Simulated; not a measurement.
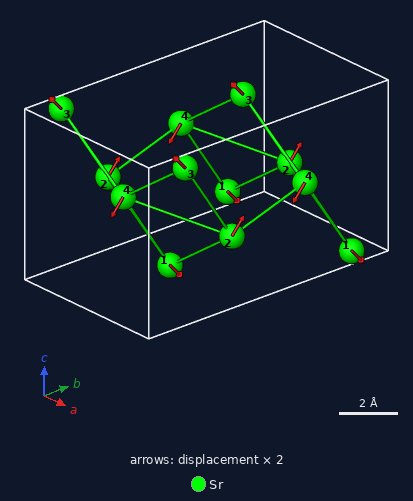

A relaxation of solid Sr (built on the alpha-gallium_64 type). The starting structure is drawn; red arrows show the displacements (the part carried along by the change of the cell is left out), magnified 2 times.

Style: ball-and-stick. Shown: the conventional cell (2 times the calculation's cell), from a free direction. Lengths and directions refer to the drawn axes.

Case: alpha-gallium type (Cmce, No. 64).

Computed with DFT PBEsol, scalar-relativistic, plane waves, PAW.

The input:
```yaml
crystal:
  lattice:
    - [3.2856338894, -5.5685401286, 0.0]
    - [3.2856338894, 5.5685401286, 0.0]
    - [0.0, 0.0, 6.5800086853]
  atoms:
    - { symbol: Sr, position: [0.1525, 0.8475, 0.0785] }
    - { symbol: Sr, position: [0.6525, 0.3475, 0.4215] }
    - { symbol: Sr, position: [0.8475, 0.1525, 0.9215] }
    - { symbol: Sr, position: [0.3475, 0.6525, 0.5785] }
basis:
  ecutwfc: 420
kpoints:
  mp_grid: { grid: [8, 8, 8] }
hamiltonian:
  xc: pbesol
scf:
  occupations: { method: gaussian, width: 0.1 }
output:
  forces: true
  stress: true
  eigenvalues: true
relax:
  adjacent_minimum: "off"
  f_tol: 0.01
  max_steps: 80
  cell: { stress_tol: 0.05 }
```

### What happened in the run?

The largest moves relative to the cell, 0.45 Å, are those of Sr1, Sr2, Sr3 and Sr4. Sr1 goes roughly along [0 1 −3]. Cell: a 6.571 → 6.842 Å (+4.1 %), b 11.137 → 14.556 Å (+30.7 %), c 6.580 → 4.232 Å (−35.7 %). Volume −12.5 %. Some distances before and after: Sr1–Sr1 6.580 → 4.232 Å, Sr1–Sr2 5.430 → 4.023 Å, Sr1–Sr3 4.072 → 4.846 Å, Sr1–Sr3 (another image) 3.550 → 3.845 Å. Among the angles between lasting bonds that change: Sr4–Sr1–Sr4 113.1° → 63.3°, Sr3–Sr1–Sr4 106.5° → 148.3°, Sr2–Sr1–Sr4 118.2° → 106.0°. The space group (tolerance 0.01 Å) goes from Cmce (No. 64) to Fmmm (No. 69). After 15 accepted moves (18 points after the start) the energy has fallen by 419 meV per atom. The largest force component goes from 0.23 to 0.00087 eV/Å. The pressure goes from 0.67 to 0.02 GPa. The line search rejected the trial step at point 7 of the run, counted from 0. At 2 points the geometry stayed and the basis and grid were re-selected for the new cell (energy shift of 3.1 meV per atom at most each time).

Run time: the PBEsol cell relaxation behind this (4 atoms in its input) took 6.8 min of wall time on one thread (processor not recorded). The program was a development build.
